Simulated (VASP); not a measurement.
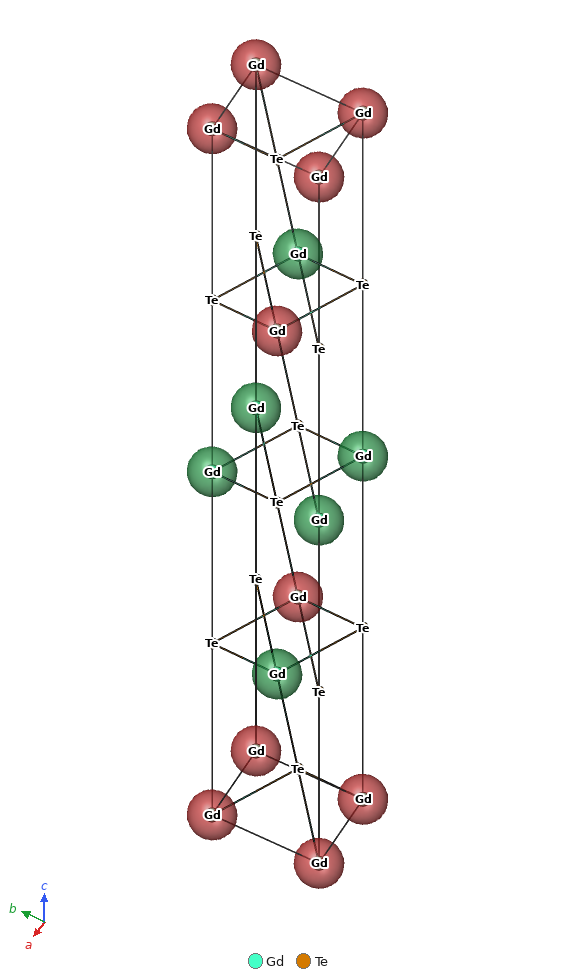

The picture shows: GdTe. Isosurfaces of the magnetisation density (up minus down) at +1 (green) and −1 e/Å³ (red), seen at an oblique angle. Sticks mark near contacts.

Space group Fm-3m; a generated structure, not necessarily the stable one; built by placing these elements on a known structure type; computed pressure about −3 GPa in this cell; spin-polarised.

The calculation used VASP Kohn-Sham DFT of a periodic cell, PBEsol, DFT+U, VASP PAW PBE potentials, recommended (VASP 6.6.1).

The density is the valence pseudo-density of a PAW calculation; it isn't the true density close to the nuclei.

```cif
data_structure
_symmetry_space_group_name_H-M 'P 1'
_symmetry_Int_Tables_number 1
_cell_length_a 4.4245
_cell_length_b 4.4245
_cell_length_c 21.6755
_cell_angle_alpha 90.000
_cell_angle_beta 90.000
_cell_angle_gamma 120.000
_cell_volume 367.47
loop_
_atom_site_label
_atom_site_type_symbol
_atom_site_fract_x
_atom_site_fract_y
_atom_site_fract_z
_atom_site_occupancy
Gd1 Gd 0.33333 0.66667 0.16667 1
Gd2 Gd 0.00000 0.00000 0.50000 1
Gd3 Gd 0.66667 0.33333 0.83333 1
Gd4 Gd 0.00000 0.00000 0.00000 1
Gd5 Gd 0.66667 0.33333 0.33333 1
Gd6 Gd 0.33333 0.66667 0.66667 1
Te1 Te 0.00000 0.00000 0.25000 1
Te2 Te 0.66667 0.33333 0.58333 1
Te3 Te 0.33333 0.66667 0.91667 1
Te4 Te 0.66667 0.33333 0.08333 1
Te5 Te 0.33333 0.66667 0.41667 1
Te6 Te 0.00000 0.00000 0.75000 1
```

### Describe the spin distribution.

The spin density sits on Gd: +7.0 μB (×3) and −7.0 μB (×3) in one cell of 12 atoms: antiferromagnetic in this solution, which needn't be the ground state, with some nearest magnetic neighbours parallel and some opposed. The cell of the calculation (4 atoms) carries 0.0 μB of net spin moment.

Cost: the PBEsol+U single point behind this (4 atoms in its input) took 14 min of wall time on one MPI rank of AMD EPYC 9R45 (Zen 5). Launch command: `mpirun -np 1 vasp_std > vasp.out`. The host was shared with other jobs, which can slow a run.
